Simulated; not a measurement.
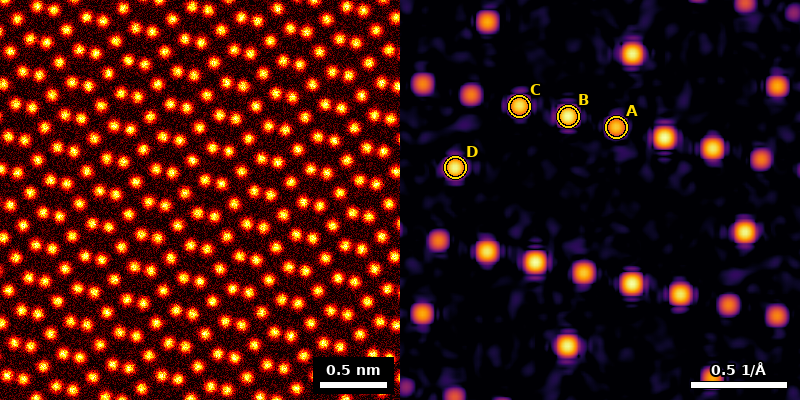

Z-contrast image of a crystal. Simulation: incoherent imaging, intensity Z^1.7 per atom, probe width 0.60 Å, thin sample. The display is stretched by a gamma of 0.65; percentages refer to the linear signal. Shot noise was added.

The right panel is the modulus of the image's Fourier transform on a logarithmic scale.

**Which lattice spacings do the marked spots stand for, and what angle do A and B enclose?**

A: 2.5 Å, B: 2.1 Å, C: 1.5 Å, D: 1.3 Å; A and B enclose about 34°.

The crystal is Si (P6/mmm, No. 191) along [100]; the spots are (001), (0 -1 1), (0 -2 1) and (0 -3 0). Structure used: coordinates from a relaxation with DFT, LDA (PW92), plane waves (420 eV) with PAW, scalar-relativistic; the starting structure was generated, so it need not be a known form of this composition.

Timing: the run behind this (3 atoms in its input) took 8.9 s of wall time on 2 threads (processor not recorded). The program was a development build.
